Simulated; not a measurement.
Input file:

```
crystal:
  lattice:
    - [4.0893212642, 0.0, 0.0]
    - [0.0, 4.0893212642, 0.0]
    - [0.0, 0.0, 11.6325111174]
  atoms:
    - { symbol: Ga, position: [0.0, 0.0, 0.0] }
    - { symbol: P, position: [0.0, 0.5, 0.1100860121] }
    - { symbol: In, position: [0.5, 0.5, 0.240662739] }
    - { symbol: P, position: [0.5, 0.0, 0.3702926724] }
    - { symbol: In, position: [0.0, 0.0, 0.5] }
    - { symbol: P, position: [0.0, 0.5, 0.6297073276] }
    - { symbol: In, position: [0.5, 0.5, 0.759337261] }
    - { symbol: P, position: [0.5, 0.0, 0.8899139879] }
kpoints:
  mp_grid: { grid: [4, 4, 2] }
  band_path:
    path:
      - [0.0, 0.0, 0.0]
      - [0.0, 0.5, 0.0]
      - [0.5, 0.5, 0.0]
      - [0.0, 0.0, 0.5]
      - [0.0, 0.5, 0.5]
      - [0.5, 0.5, 0.5]
    npoints: 1
hamiltonian:
  xc: hse06
scf:
  occupations: { method: fixed }
  n_extra_bands: 6
output:
  forces: true
  stress: true
  eigenvalues: true
  write_density: true
  write_potential: true
  elf: true
  volumetric_format: npy
```

Launched as:

```sh
dft run input.yaml --threads 4 --pin off --max-ram 6451MiB --backend cpu --events-out ev --progress --plain --runs-dir out
```

Below, planes, directions and counts refer to the conventional cell (a = 4.09 Å, b = 4.09 Å, c = 11.63 Å, α = 90.00°, β = 90.00°, γ = 90.00°).

Space group P-4m2; started from the ordered alloy on zincblende lattice prototype, which need not be the ambient phase.

Method: DFT, HSE06, plane waves, PAW.

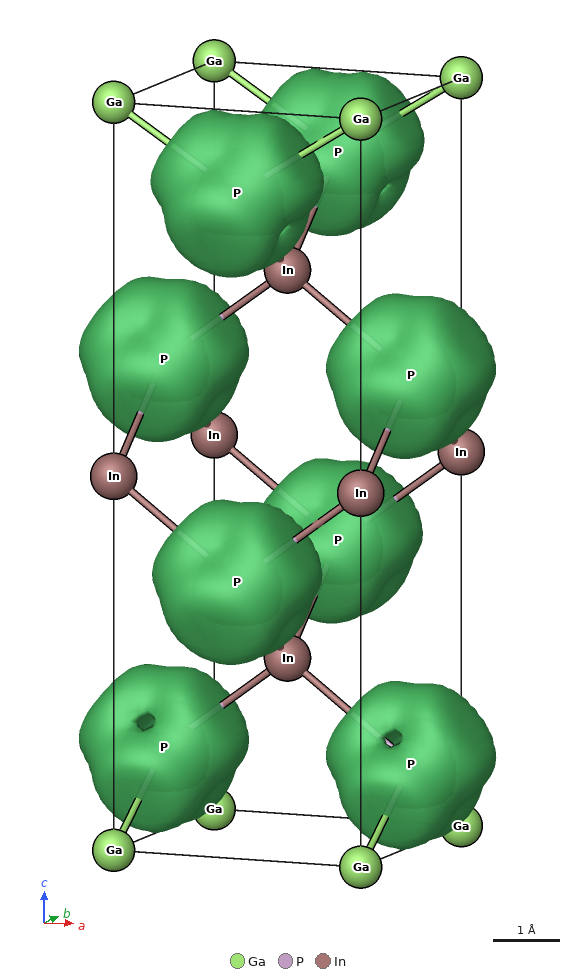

In₃GaP₄. Isosurface of the ELF at 0.7 (green), seen slightly off an axis. Only the valence region is drawn (cores and ρ < 0.01 e/Å³ removed). Sticks mark near contacts.

> What do the ELF domains correspond to?

The surface consists of four regions on P in which the atom's valence shell and bonds are merged, counted in one cell of 8 atoms. Regions shared between cells count once. Along the contacts the grid gives the following. Ga–P (2.41 Å): the ELF peaks at about 0.90 in the valence shell of P, 0.9 Å from its nucleus, and is about 0.80 at the midpoint. In–P (2.54 Å): the ELF peaks at about 0.90 in the valence shell of P, 0.9 Å from its nucleus, and is about 0.55 at the midpoint.

> Does the calculation make it a metal, or give it a gap?

It is gapped, with a Kohn–Sham gap of 1.5 eV on the k-point mesh (the band edges may lie off the mesh, which would make the gap smaller).

Cost: the HSE06 single point behind this (8 atoms in its input) took 1.9 min of wall time on 4 threads of Arm Neoverse V1, with a peak memory of 3 GiB. The host was shared, and the program was a development build.
